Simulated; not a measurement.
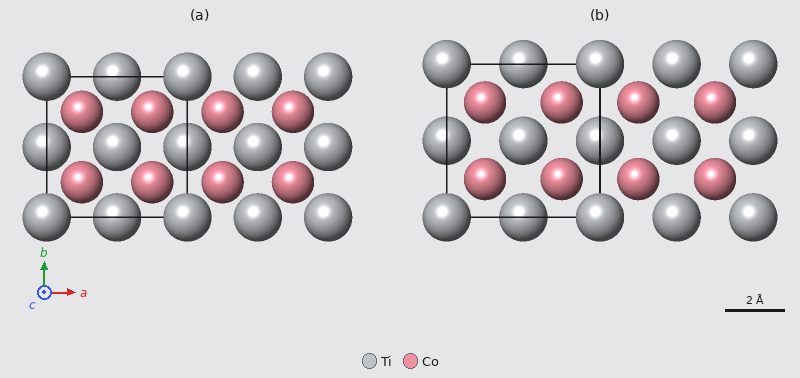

The structure of a crystal of TiCo (built on the zinc blende type) (coarse preliminary run) before (left) and after (right) a relaxation, at one scale.

A spheres-only model of the conventional cell (4 times the calculation's cell), repeated 2 × 1 × 1 with one cell outlined, seen along the c axis. Lengths and directions refer to the drawn axes.

Case: zinc blende type (F-43m, No. 216).

These are results of DFT r2SCAN, scalar-relativistic, plane waves, PAW, not measurements. Settings: plane-wave cutoff 500 eV; k-point mesh 6 × 6 × 6; occupations gaussian; smearing width 0.1 eV; collinear spin; cell and atoms relaxed; force threshold 0.04 eV/Å; at most 70 steps.

### Summarise the run.

The atoms keep their places relative to the cell (all moves are under 0.005 Å). The volume changes by +29.3 %, with a = b = c 4.830 → 5.262 Å (+8.9 %). Among the contacts that change: Co–Ti 2.091 → 2.278 Å. The space group stays F-43m (No. 216). After 4 accepted moves (5 points after the start) the energy has fallen by 395 meV per atom. All forces vanish by symmetry, so only the cell relaxes. Pressure: 38.57 GPa at the start and 0.01 GPa at the end. The SCF was repeated once at an unchanged geometry on a basis and grid sized afresh for the cell, which shifted the energy by 3.5 meV per atom at most. Cost: 70 s on 1 thread of Arm Neoverse V2, with other jobs on the host, peak memory 0.45 GiB.
